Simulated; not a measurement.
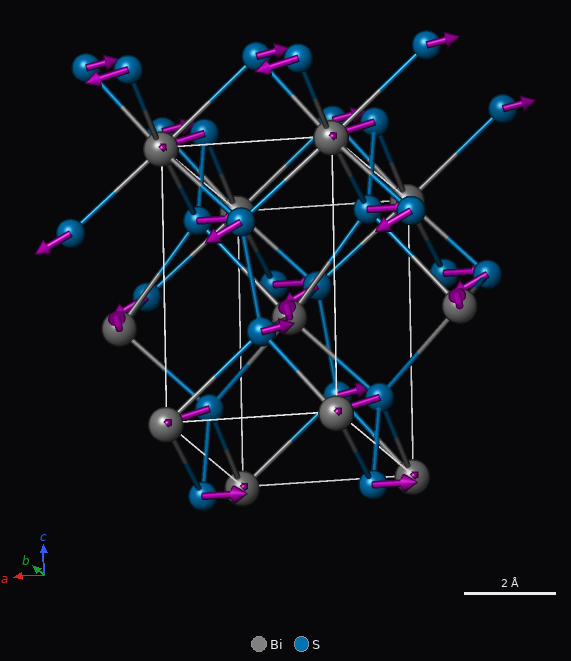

A relaxation of crystalline BiS$_{2}$ (built on the MgF2-58 type type). The starting structure is drawn; purple arrows show the displacements (the part carried along by the change of the cell is left out), magnified 3 times.

The picture is a ball-and-stick view of the cell of the calculation, reduced to other axes, seen from a free direction. Lengths and directions refer to the drawn axes.

Case: shaken.

Method: DFT, PBEsol, plane waves, PAW. Settings: plane-wave cutoff 420 eV; k-point mesh 4 × 4 × 4; occupations fermi dirac; smearing width 0.05 eV; no spin polarisation; cell and atoms relaxed; force threshold 0.01 eV/Å; at most 120 steps.

### Atoms of which element are displaced furthest, and by how much?

Sulfur: up to 0.38 Å, against 0.26 Å for bismuth.

### Describe the change and its energy.

After 12 accepted moves (15 points after the start) the energy has fallen by 0.513 eV per cell of the calculation. The largest force component goes from 1.2 to 0.0011 eV/Å. The pressure goes from 0.02 to 0.00 GPa. The line search rejected the trial step at point 4 of the run, counted from 0. The SCF was repeated twice at an unchanged geometry on a basis and grid sized afresh for the cell, which shifted the energy by 0.3 meV per cell of the calculation at most. An S atom moves most relative to the cell: 0.38 Å roughly along −a. Largest moves by element: S 0.38 Å, Bi 0.26 Å. Cell: a 3.913 → 3.970 Å (+1.5 %), b 6.000 → 6.029 Å (+0.5 %), c 6.282 → 5.954 Å (−5.2 %), α 89.6° → 90.0°, β 88.9° → 79.7°, γ 89.4° → 90.0°. Volume −4.9 %. Some distances before and after: Bi–S 3.137 → 2.817 Å, Bi–S 3.088 → 2.815 Å, Bi–S 2.645 → 2.817 Å, Bi–S 2.679 → 2.815 Å. Among the angles between lasting bonds that change: Bi–S–S 132.4° → 100.3°, Bi–S–S 123.4° → 146.9°, Bi–S–S 123.4° → 100.3°. The space group (tolerance 0.01 Å) goes from P1 (No. 1) to P2_1/c (No. 14).

Limits of the set-up: the k-point mesh may be coarse for a cell with partly filled bands.

The PBEsol relaxation behind this (6 atoms in its input) took 4.2 min (wall time) on 2 threads of AMD EPYC (Zen 3), with a peak memory of 0.47 GiB. Command: `dft run input.yaml --threads 2 --pin off --max-ram 2211MiB --backend cpu --events-out ev --progress --plain --runs-dir out`. The host was shared, and the program was a development build.
